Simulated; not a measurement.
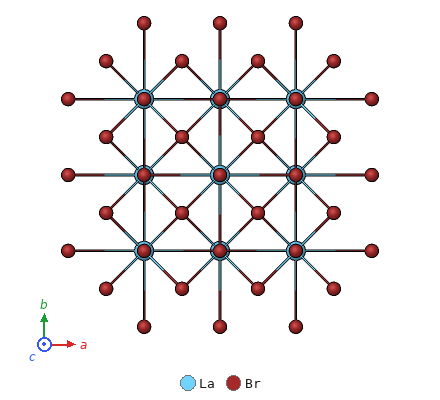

The structure, seen along [001]; the drawing may span several cells.

Given this structure, coordinates from a relaxation with DFT PBEsol, scalar-relativistic, plane waves, PAW; the starting structure was generated, so it need not be a known form of this composition, written in its standard cell:

```cif
data_structure
_symmetry_space_group_name_H-M 'Fm-3m'
_symmetry_Int_Tables_number 225
_cell_length_a 7.4282
_cell_length_b 7.4282
_cell_length_c 7.4282
_cell_angle_alpha 90.000
_cell_angle_beta 90.000
_cell_angle_gamma 90.000
_cell_volume 409.88
loop_
_atom_site_label
_atom_site_type_symbol
_atom_site_symmetry_multiplicity
_atom_site_Wyckoff_symbol
_atom_site_fract_x
_atom_site_fract_y
_atom_site_fract_z
_atom_site_occupancy
La1 La 4 a 0.00000 0.00000 0.00000 1
Br1 Br 4 b 0.50000 0.00000 0.00000 1
Br2 Br 8 c 0.25000 0.75000 0.75000 1
```

Predict the [001] zone-axis pattern (100 kV, kinematic, B = 0.8 Å²).

Answer. The spots form a square net with both shortest vectors at d = 3.71 Å, 90.0° apart. They are 2 0 0 and 0 2 0. The pattern has symmetry 4mm. The lattice centring (F) removes all reflections that break h + k = 2n, h + l = 2n.

Strongest reflections with d > 1.14 Å, one of each family (|F|² from tabulated Gaussian fits of the electron scattering factors, times a small damping for the curvature of the Ewald sphere):

| hkl | d (Å) | I (strongest = 100) |
| --- | --- | --- |
| 2 2 0 | 2.626 | 100 |
| 4 0 0 | 1.857 | 50 |
| 4 4 0 | 1.313 | 20 |
| 6 2 0 | 1.175 | 15 |
| 2 0 0 | 3.714 | 4 |
| 4 2 0 | 1.661 | 1 |

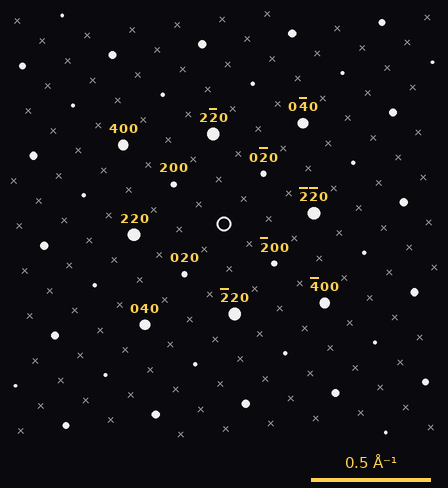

Calculated pattern, seen from the source side with [001] pointing towards the source; crosses mark the places of extinct reflections.

Time and hardware: the PBEsol elastic-constant run behind this (4 atoms in its input) needed 17 s (wall time) on 4 threads (processor not recorded). The program was a development build.
